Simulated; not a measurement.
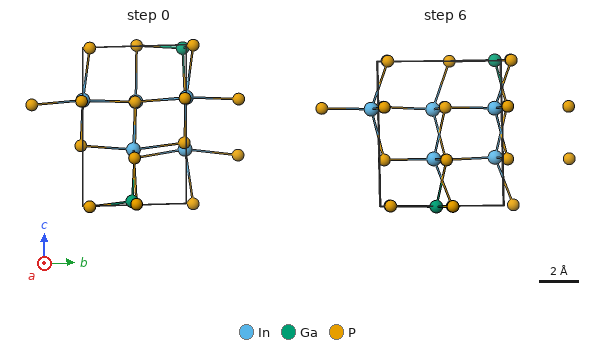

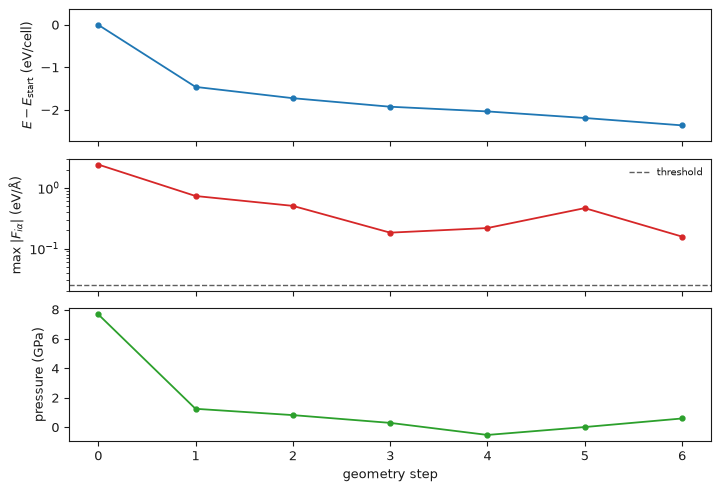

First and last geometry of a relaxation of crystalline In2GaP3 (a generated structure, set up in P1) (coarse preliminary run), with the history of the run. A ball-and-stick model of the cell of the calculation, seen along the a axis.

Method: DFT PBE, scalar-relativistic, plane waves, PAW. (plane-wave cutoff 420 eV; k-point mesh 4 × 4 × 4; occupations gaussian; smearing width 0.2 eV; no spin polarisation; cell and atoms relaxed; force threshold 0.025 eV/Å; at most 60 steps)

Read the history and describe the run.

The run was cut off at its time limit before the relaxation converged, so the last structure is only a point on the way. The energy falls by 2.360 eV per cell of the calculation in 6 geometry steps. Largest force component: 2.4 eV/Å at the start, 0.16 eV/Å at the end. The pressure goes from 7.68 to 0.60 GPa. The largest move relative to the cell is that of a P atom, 0.61 Å along [0 1 −1]. By element the largest moves are P 0.61 Å, In 0.47 Å, Ga 0.28 Å. Cell: a 5.315 → 5.318 Å (0.0 %), b 5.388 → 6.426 Å (+19.3 %), c 8.677 → 8.005 Å (−7.8 %), α 88.2° → 90.5°, β 107.8° → 109.6°, γ 90.9° → 89.9°. Volume +8.9 %. Among the contacts that change: In–P 2.566 → 3.871 Å, In–P 2.674 → 3.852 Å, In–P 2.730 → 3.854 Å, In–P 2.781 → 3.862 Å. New near contacts form: Ga–P (3.09 → 2.48 Å), Ga–P (3.35 → 2.48 Å). Near contacts open: In–P (2.57 → 3.87 Å), In–P (2.67 → 3.85 Å), In–P (2.73 → 3.85 Å), In–P (2.78 → 3.86 Å). Bond angles that change, for instance: In–P–In 174.8° → 139.4°, P–In–P 179.6° → 146.3°, P–In–P 174.9° → 146.2°. The space group stays P1 (No. 1). Cost: 9.7 min on 1 thread of Arm Neoverse V2 (shared host), peak memory 0.71 GiB.
